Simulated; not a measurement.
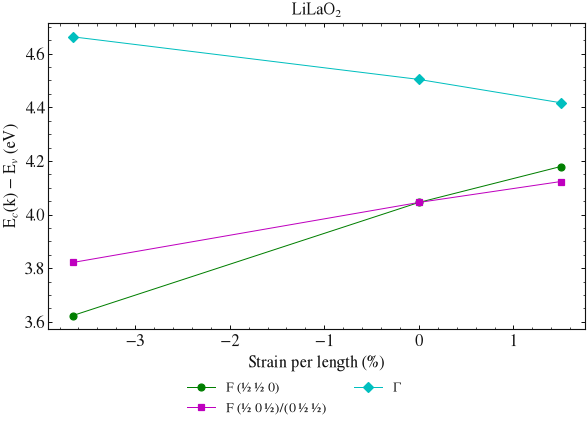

Lowest conduction level at each named k point, counted from the valence-band top at L (0 0 ½).

System: LiLaO₂, space group R-3m (No. 166), 4 atoms in the primitive cell, relaxed with r2SCAN; unstrained, a = 3.631 Å, c = 15.116 Å (hexagonal axes). The cell is strained along x with the other two lengths held, and the atoms are relaxed again with r2SCAN. Points keep the names of the unstrained cell; those that the strain makes unlike carry their reduced coordinates. Level of theory: PBE, built-in PAW set, no spin polarisation, no spin-orbit coupling, 8×8×8 k mesh, 420 eV cutoff.

How does the strain split the F points of the conduction band?

Unstrained, the F points are equivalent. At −3.66 % the lowest conduction level is 3.62 eV at F (½ ½ 0) and 3.82 eV at F (½ 0 ½)/(0 ½ ½) above the valence top, a splitting of 0.20 eV, or 54 meV for each 1 % of strain on average.

The values:
| strain | F (½ ½ 0) (eV) | F (½ 0 ½)/(0 ½ ½) (eV) | Γ (eV) |
| --- | --- | --- | --- |
| −3.66 % | 3.62 | 3.82 | 4.66 |
| 0 % | 4.04 | 4.04 | 4.50 |
| +1.5 % | 4.18 | 4.12 | 4.42 |

Semilocal functionals put the empty 4f levels of La too low. LDA, GGA and most meta-GGA functionals understate gaps. The cell was built by a generator and needn't be a form met in nature.

Timing: 3 timed runs behind this (PBE single point; inputs of 4 atoms) took 1.4 to 3.2 s of wall time each, on 4 threads of Arm Neoverse V1 (where recorded). Launch command of the longest: `dft run input.yaml --threads 4 --pin off --max-ram 4608MiB --backend cpu --events-out ev --progress --plain --runs-dir out`. Some hosts were shared, and the program was a development build.
